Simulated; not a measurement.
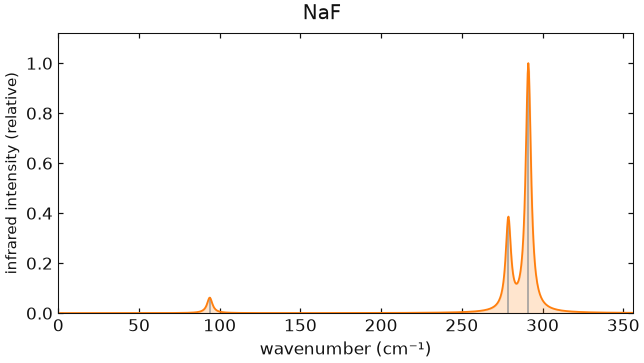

The plot gives the computed infrared spectrum of the zone-centre phonons for NaF, space group Pm-3n (No. 223) (cell built by us, not taken from a database). Lines are broadened by Lorentzians of 4 cm⁻¹ full width; the spectrum is scaled to its strongest line. These are zero-field (TO) frequencies; inactive modes don't show.

Structure:
```
Na F
1.0
     6.31125    0.00000    0.00000
     0.00000    6.31125    0.00000
     0.00000    0.00000    6.31125
Na F
6 6
Direct
  0.75000 0.50000 0.00000
  0.50000 0.00000 0.75000
  0.00000 0.75000 0.50000
  0.00000 0.25000 0.50000
  0.25000 0.50000 0.00000
  0.50000 0.00000 0.25000
  0.50000 0.75000 0.00000
  0.75000 0.00000 0.50000
  0.00000 0.50000 0.75000
  0.25000 0.00000 0.50000
  0.00000 0.50000 0.25000
  0.50000 0.25000 0.00000
```

Calculation: infrared-active and silent optical phonons at the zone centre of an insulator with atoms at rest in the given cell, intensity summed over the level, zero macroscopic field, imaginary frequencies are negative; PAW. Level: PBE, no spin polarisation.

```
    setting   value
wave cutoff  420 eV
     k mesh   4×4×4
occupations   fixed
   pressure   0 GPa
```

Question: Which are the strongest infrared lines?

Answer: The strongest infrared line is at 291.2 cm⁻¹, followed by 278.8 (36 % of it) and 93.8 (6 % of it).

Cost: the PBE phonon run behind this took 85 s on 4 threads of Arm Neoverse V2, with a peak memory of 2 GiB. Command: `dft run input.yaml --threads 4 --pin off --max-ram 8192MiB --backend cpu --events-out ev --progress --plain --runs-dir out`. The host was shared, so the time is rough. The program was a development build.
